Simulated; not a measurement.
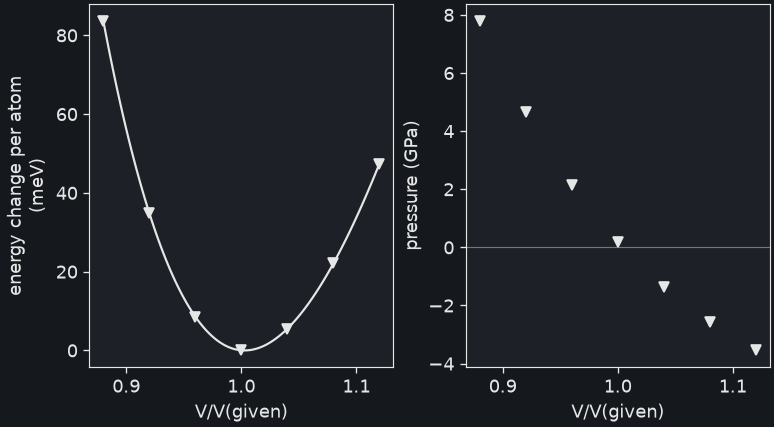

Calculation: plane-wave DFT, scalar-relativistic PAW made under PBE with cores redone for the functional, no dispersion; the given relaxed cell is scaled uniformly, energy at zero smearing counts from the unscaled cell, pressure at the given Fermi-Dirac smearing is positive in compression. Level: PBEsol, no spin polarisation.

| setting | value |
| --- | --- |
| wave cutoff | 420 eV |
| smearing width | 0.1 eV |
| k mesh | 11×11×11 |

Cell as given: a = 3.181 Å, b = 3.181 Å, c = 3.181 Å, α = 90.00°, β = 90.00°, γ = 90.00°; 1 atom.

Figure. Energy change per atom and pressure against V/V(given) for Pb, space group Pm-3m (No. 221).

V(given) is 32.18 Å³/atom.

A third-order Birch–Murnaghan fit gives V0 = 32.27 Å³/atom, B0 = 42.9 GPa and B′ = 4.9. The energy change per atom is 83.71 meV at V/V(given) 0.88 and 47.38 meV at 1.12; the lowest computed point is at V/V(given) 1.00 (0.00 meV). The pressure falls from 7.80 GPa at V/V(given) 0.88 to −3.55 GPa at 1.12, and changes sign near 1.00.

Time and hardware: 7 timed runs behind this (PBEsol equation of state) took 0.66 to 1.6 s of wall time each (median 0.7 s), on 2 threads of Arm Neoverse V2. The hosts were shared, and the program was a development build.
